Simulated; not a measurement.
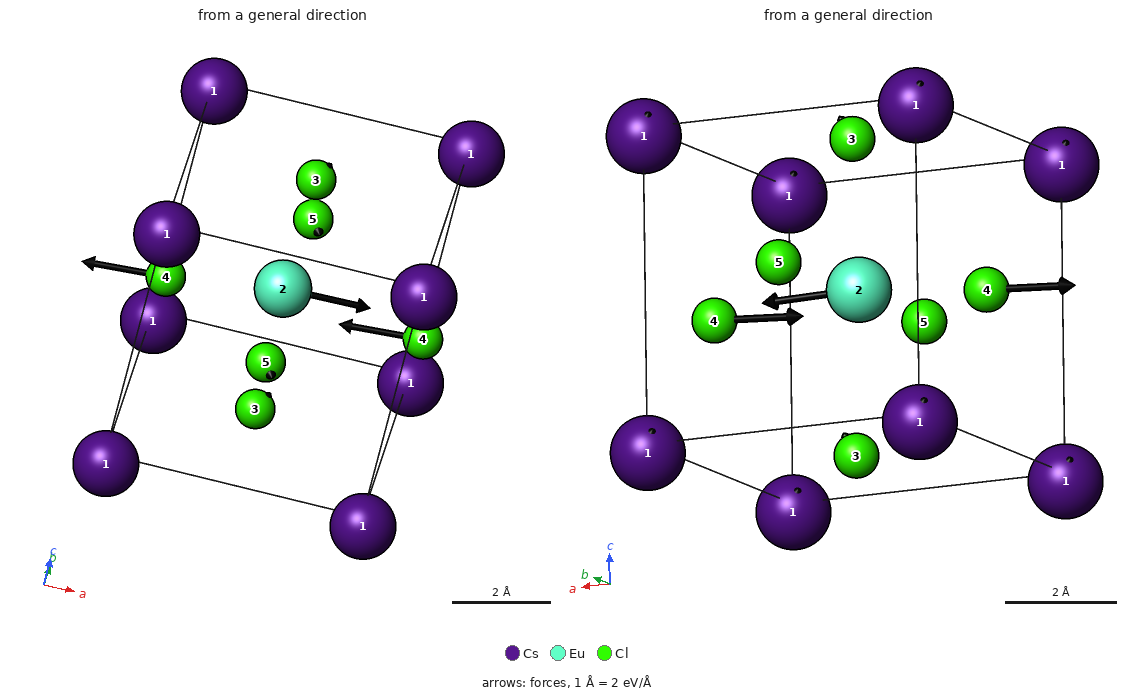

The crystal in a spheres-only representation, seen from two general directions. The lines enclose the simulation cell; boundary atoms appear with their images. The arrows are the computed forces on the atoms.

System: CsEuCl₃. The calculation used an electronic-structure code, DFT, PAW plane waves, PBE, with plane waves up to 420 eV, a 4×3×3 mesh of k-points, Fermi-Dirac smearing of 0.1 eV, collinear spins.

> Is the structure at rest?

No. The atoms still feel forces of up to about 2.8 eV/Å, far above a usual threshold of 0.01 to 0.03 eV/Å.

About the cell: it is a known structure type with the cell strained and the atoms shaken on purpose, and it is unrelaxed. The program was used for an electronic-structure calculation on it.

The run behind this (5 atoms in its input) took 15 s of wall time on one thread (processor not recorded). The program was a development build.
